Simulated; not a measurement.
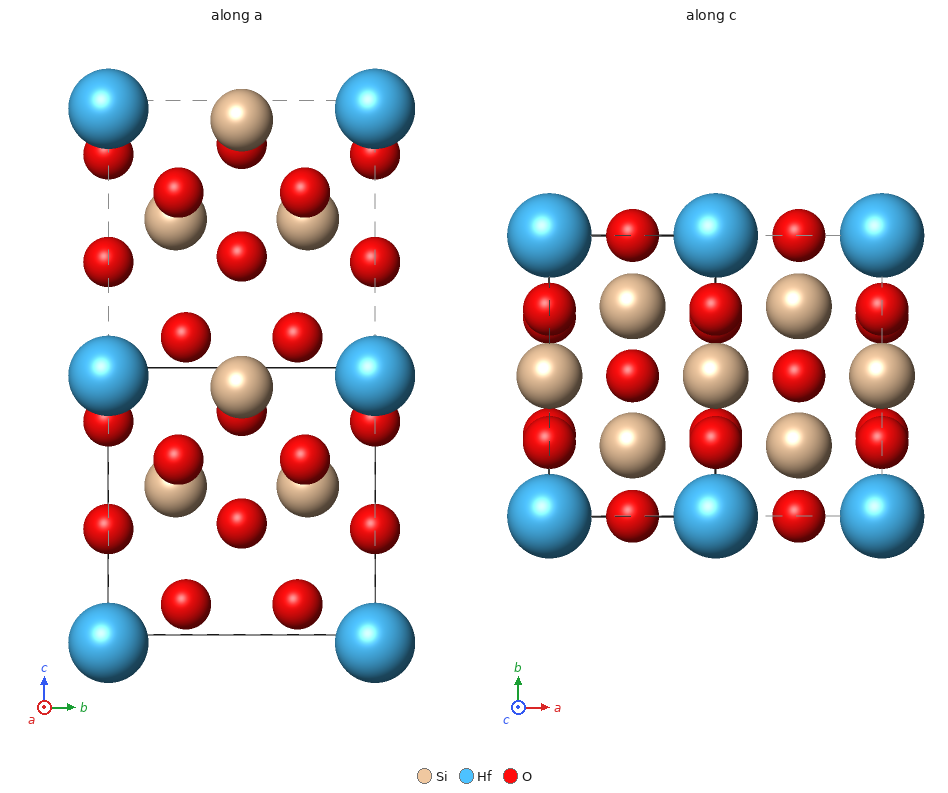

The image is a spheres-only drawing of a crystal, viewed along the a axis and along the c axis. The solid frame is a single conventional unit cell within a 2×1×2 block.

HfSi$_{3}$O$_{8}$, space group Pmm2 (No. 25), a = 3.44 Å, b = 5.81 Å, c = 5.82 Å, α = 90.00°, β = 90.00°, γ = 90.00°.

Setup: unnamed code, difference of finished runs, DFT, HSE06, plane waves, PAW; an energy cutoff of 420 eV.

How large a gap does the method give, if there is one?

An insulator at this level, with a gap of 5.68 eV.

The initial geometry was a structure type filled with these elements by a generator (whether the compound takes this form wasn't checked). Earlier steps of the study may have refined or changed the cell and positions. The program was used for an electronic-structure calculation on it.
